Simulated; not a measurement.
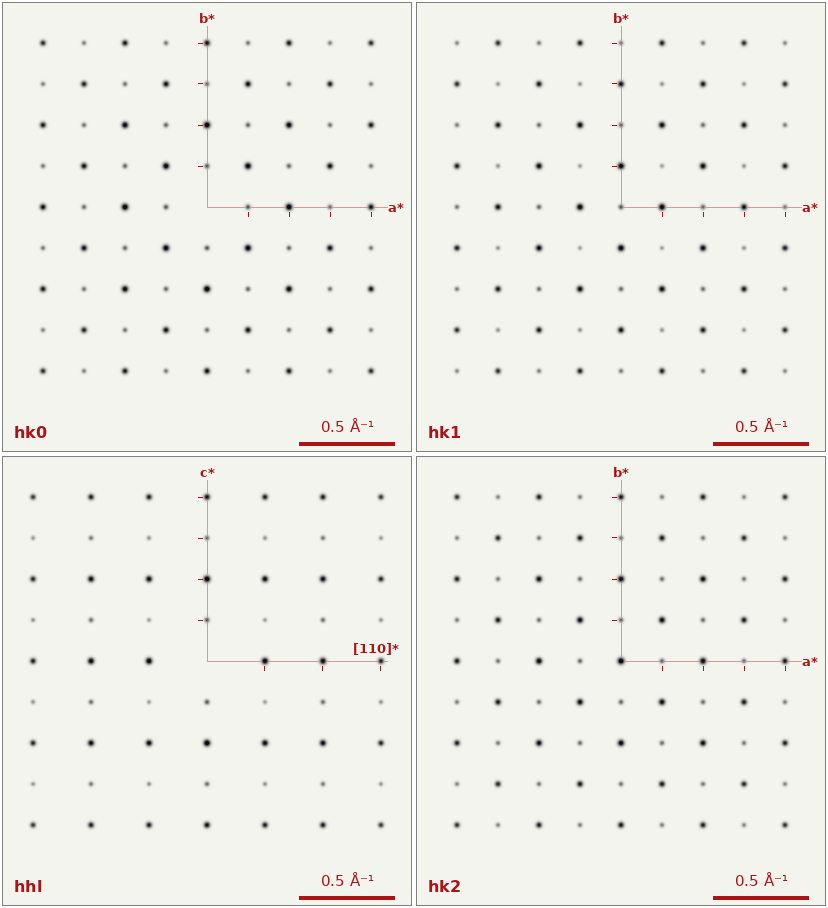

Simulated precession-type sections (X-rays; kinematic intensities, B = 0.5 Å²). The ticks mark integer indices of the conventional cell.

The compound is BaThO3. Structure: the input geometry of an electronic-structure calculation (not necessarily at equilibrium).

**Read the reciprocal cell and give the direct cell.**

a* = 0.218, b* = 0.218, c* = 0.218 Å⁻¹; the cell is cubic with a = 4.59 Å.

**Which reflection conditions do the layers show?**

Reflections are present only under these conditions. hkl: no condition; hk0: no condition; hhl: no condition; h00: no condition. The lattice is primitive (P).

**Which space groups fit?**

The intensities have Laue symmetry m-3m (the hk0 layer shows 4mm, hk1 shows 4mm). With these conditions the candidates are P432 (No. 207), P-43m (No. 215), Pm-3m (No. 221). Diffraction geometry alone does not choose among them; the structure has Pm-3m.

Run time: a run of the PBE single point behind this (5 atoms in its input) took 6.3 s (wall time) on 4 threads of AMD EPYC 9R45 (Zen 5), with a peak memory of 0.56 GiB. The host was shared, and the program was a development build.
